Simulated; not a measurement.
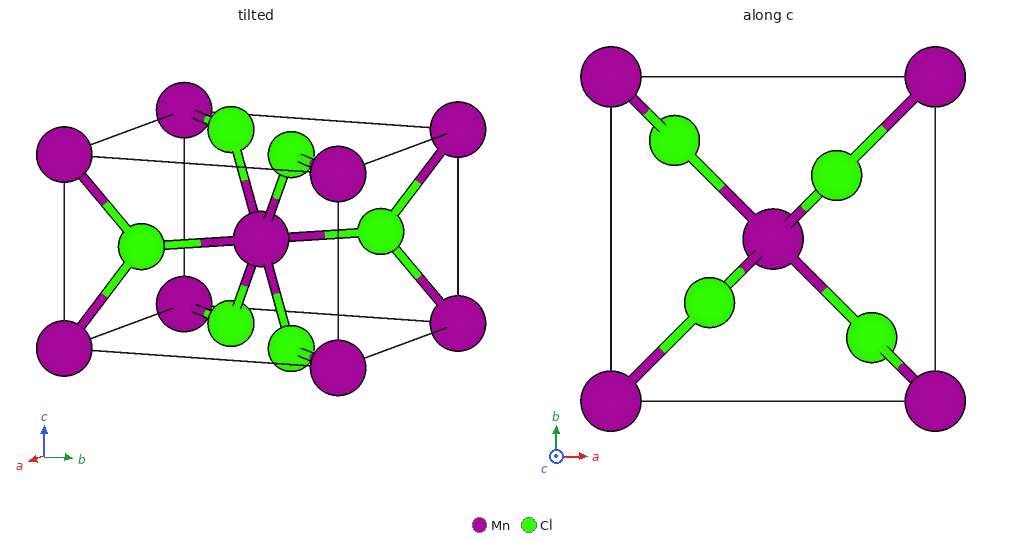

Shown here is a ball-and-stick view of the crystal, taken slightly off an axis and along the c axis. The lines enclose the conventional unit cell; boundary atoms appear with their images.

MnCl2, space group P4_2/mnm (No. 136), a = 6.12 Å, b = 6.12 Å, c = 4.02 Å, α = 90.00°, β = 90.00°, γ = 90.00°.

Theory: DFT, PAW plane waves, r2SCAN. Numerical settings: a cutoff energy of 500 eV, a 4×4×6 grid in reciprocal space, Gaussian smearing of 0.019 eV, collinear spins. The state is antiferromagnetic, in a cell of 6 atoms.

**Is the electronic structure metallic or gapped?**

An insulator at this level, with a gap of 3.41 eV on the k-mesh (the true edges may lie between mesh points, so the gap can be somewhat smaller).

**Which way would the volume go on relaxing?**

The computed pressure is -4.7 GPa (stretched: it would shrink). The stress isn't hydrostatic: its largest component is 6.3 GPa in size.

Note that this is a generated cell, made by putting these elements into a known structure type (the compound may or may not exist in this form), and that it hasn't been relaxed. An electronic-structure calculation with the program was run on it.

At this level of theory the cell isn't at rest (stretched, at -5 GPa), so its distances can differ from those at equilibrium, the more so the softer the solid, and its magnetic state may change on relaxation.

Time and hardware: the run behind this (6 atoms in its input) took 2.5 min of wall time on one thread (processor not recorded). The program was a development build.
